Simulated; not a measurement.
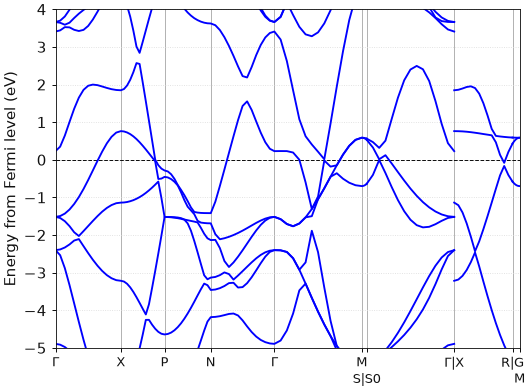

Band structure. Energies are counted from the Fermi level.

Which of these calculations gave it?
A. ZnS₂, space group I4/mmm (No. 139), 3 atoms in the cell; PBE
B. TiO₂, space group Fd-3m, 6 atoms in the cell; PBE
C. SiO₂, space group P-4m2 (No. 115), 3 atoms in the cell; PBE+D3(BJ)

Answer. A. A metal: bands cross the Fermi level along this path. Bands cross the Fermi level on Γ–X, X–P, N–Γ, Γ–M, S0–Γ and X–R, and not on P–N, M–S and G–M. At X the nearest levels lie 1.14 eV below and 0.76 eV above the Fermi level. A body-centred tetragonal lattice: the path Γ–X–P–N–Γ–M–S|S0–Γ|X–R|G–M runs through the special points of its Brillouin zone.

DFT PBE, scalar-relativistic, plane waves, PAW, no spin polarisation, 14×14×14 k mesh, 420 eV cutoff, Gaussian smearing of 0.1 eV.

The structure is an invented one, so it need not be a known or stable phase.

Wall times: PBE+D3(BJ) single point (3 atoms), 37 s; PBE single point (2 runs, 3 to 6 atoms), 50 to 67 s each. They ran on one thread of various AMD EPYC and Arm Neoverse processors. Each time covers all that its run computed. The hosts were shared with other jobs. The program was a development build.
